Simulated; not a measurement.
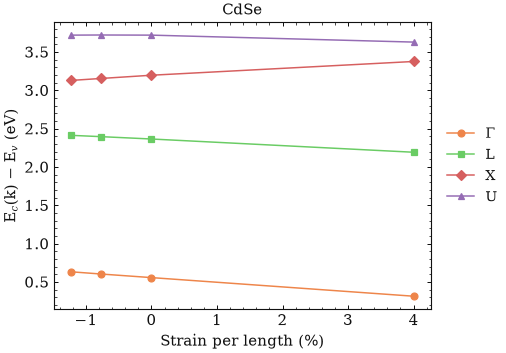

Lowest conduction level at each named k point, counted from the valence-band top at Γ. The names follow the standardised cell of this lattice; in reduced coordinates of the cell that was run, L is (0, 0, 0.5), X is (−0.5, −0.5, 0) and U is (−0.375, −0.375, 0.25).

System: zincblende CdSe, space group F-43m (No. 216), 2 atoms in the primitive cell, relaxed with r2SCAN; unstrained, cubic a = 6.136 Å. All lengths are scaled by the strain listed; symmetry fixes the atoms. Points keep the names and reduced coordinates of the unstrained primitive cell. Computed with an electronic-structure code: PBE, built-in PAW set, no spin polarisation, no spin-orbit coupling, 8×8×8 k mesh, 420 eV cutoff.

Question: How does each level move from −1.23 % to +4 %?

Answer: Γ falls by 0.32 eV, L falls by 0.22 eV, X rises by 0.25 eV and U falls by 0.09 eV.

Question: How fast do the levels move with strain?

Answer: Straight lines through the points have slopes of −61 at Γ, −42 at L, +47 at X and −19 at U (meV for each 1 % of strain).

Question: Which of these conduction levels is lowest, and does that change?

Answer: The lowest is the one at Γ, over the whole range, so among these points the gap stays direct.

The values:
```
 strain  Γ (eV)  L (eV)  X (eV)  U (eV)
−1.23 %    0.63    2.41    3.13    3.72
−0.77 %    0.60    2.39    3.15    3.72
    0 %    0.56    2.36    3.20    3.72
   +4 %    0.31    2.19    3.38    3.63
```

Spin-orbit coupling is left out, which matters for Se. LDA, GGA and most meta-GGA functionals understate gaps. The usual form of CdSe is wurtzite, though both occur.

Cost: 4 timed runs behind this (PBE single point; inputs of 2 atoms) needed 1.3 to 2.4 s of wall time each, on 4 threads of Intel Xeon at 2.7 GHz (where recorded). Some hosts were shared, so the times are rough. The program was a development build.
